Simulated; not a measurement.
Consider this structure.

```
Y Sn
1.0
     4.72231    0.00000    0.00000
     0.00000    4.72231    0.00000
     0.00000    0.00000    4.72231
Y Sn
1 3
Direct
  0.00000 0.00000 0.00000
  0.00000 0.50000 0.50000
  0.50000 0.50000 0.00000
  0.50000 0.00000 0.50000
```

### What crystal do these data define?

The solid is YSn3. It is primitive cubic, space group Pm-3m (No. 221). Its structure type: Cu₃Au (L1₂) type. It has 4 atoms to the cell (1 Y, 3 Sn). The coordination, counted out to bonding distance, is Y 12 and Sn 12.

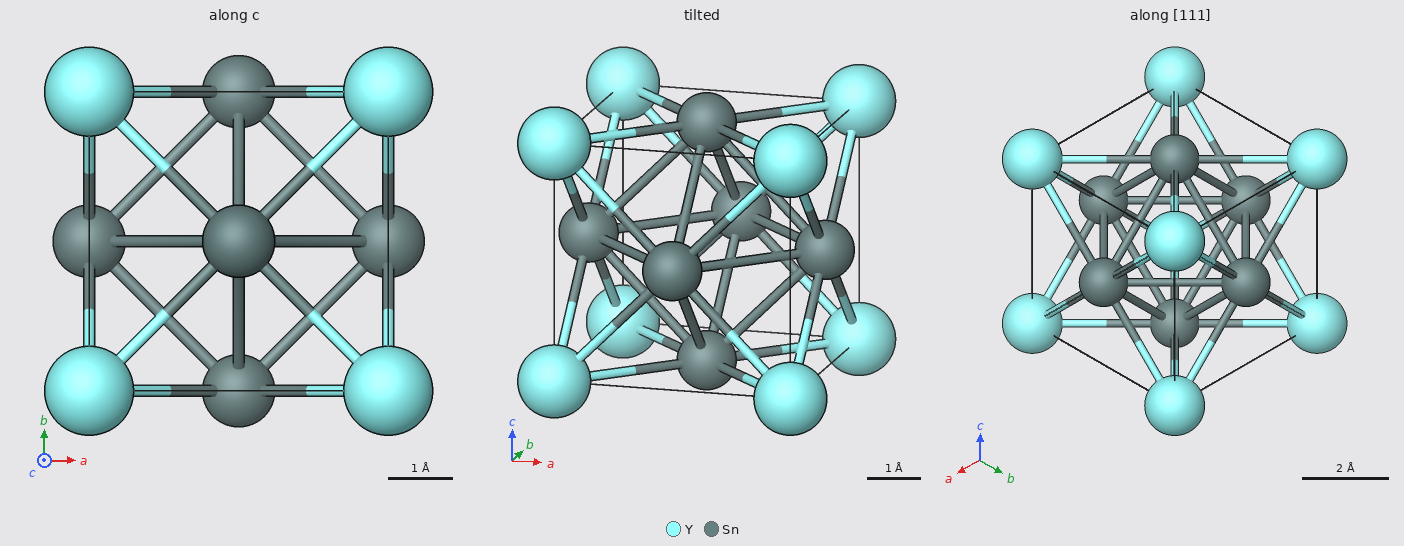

Crystal structure, ball-and-stick style, seen along the c axis, slightly off an axis and along [111]. One conventional unit cell is outlined, and atoms on its boundary appear in each equivalent place.

The structure was taken from a structure type known for this compound. The cell was then strained or its atoms displaced on purpose. It was the input of a calculation with the program.

Timing: the HSE06 single point behind this (4 atoms in its input) took 44 s on 8 threads of Arm Neoverse N1, with a peak memory of 4 GiB. The host was shared, so the time is rough. The program was a development build.
